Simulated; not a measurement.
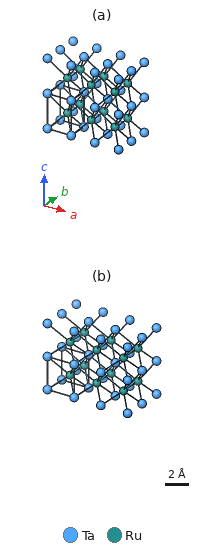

The structure of solid TaRu (built on the tungsten carbide_187 type) (coarse preliminary run) before (top) and after (bottom) a relaxation, at one scale.

The picture is a ball-and-stick view of the cell of the calculation, repeated 3 × 2 × 2 with one cell outlined, seen slightly off an axis.

Case: tungsten carbide type (P-6m2, No. 187).

The calculation used an electronic-structure code, DFT PBE, scalar-relativistic, plane waves, PAW.

Input
```yaml
crystal:
  lattice:
    - [3.3115834755, 0.0, 0.0]
    - [-1.6557917377, 2.8679154165, 0.0]
    - [0.0, 0.0, 3.2299482896]
  atoms:
    - { symbol: Ta, position: [0.0, 0.0, 0.0] }
    - { symbol: Ru, position: [0.6666666667, 0.3333333333, 0.5] }
basis:
  ecutwfc: 420
kpoints:
  mp_grid: { grid: [6, 6, 6] }
hamiltonian:
  xc: pbe
scf:
  occupations: { method: gaussian, width: 0.1 }
  lower_state_search: "off"
output:
  forces: true
  stress: true
  eigenvalues: true
relax:
  adjacent_minimum: "off"
  f_tol: 0.04
  max_steps: 70
  cell: { stress_tol: 0.4 }
```

Command:
```bash
dft run input.yaml --threads 1 --pin off --max-ram 2560MiB --backend cpu --events-out ev --progress --plain --runs-dir out
```

> Summarise the run.

After 6 accepted moves (8 points after the start) the energy has fallen by 403 meV per atom. All forces vanish by symmetry, so only the cell relaxes. The pressure goes from 40.53 to 0.05 GPa. At 2 points the geometry stayed and the basis and grid were re-selected for the new cell (energy shift of 6.8 meV per atom at most each time). No atom moves by more than 0.005 Å relative to the cell. Cell: a = b 3.312 → 3.730 Å (+12.6 %), c 3.230 → 3.043 Å (−5.8 %). Volume +19.5 %. Some distances before and after: Ta1–Ta1 3.312 → 3.730 Å, Ta1–Ta1 (another image) 3.230 → 3.043 Å, Ta1–Ru2 2.503 → 2.637 Å. Among the angles between lasting bonds that change: Ru2–Ta1–Ru2 80.4° → 70.5°, Ta1–Ru2–Ta1 80.4° → 70.5°, Ta1–Ru2–Ta1 82.8° → 90.0°. The space group stays P-6m2 (No. 187).

The PBE cell relaxation behind this (2 atoms in its input) took 23 s of wall time on one thread of Intel Xeon Platinum 8259CL (Skylake/Cascade Lake), with a peak memory of 0.36 GiB. The host was shared with other jobs. The program was a development build.
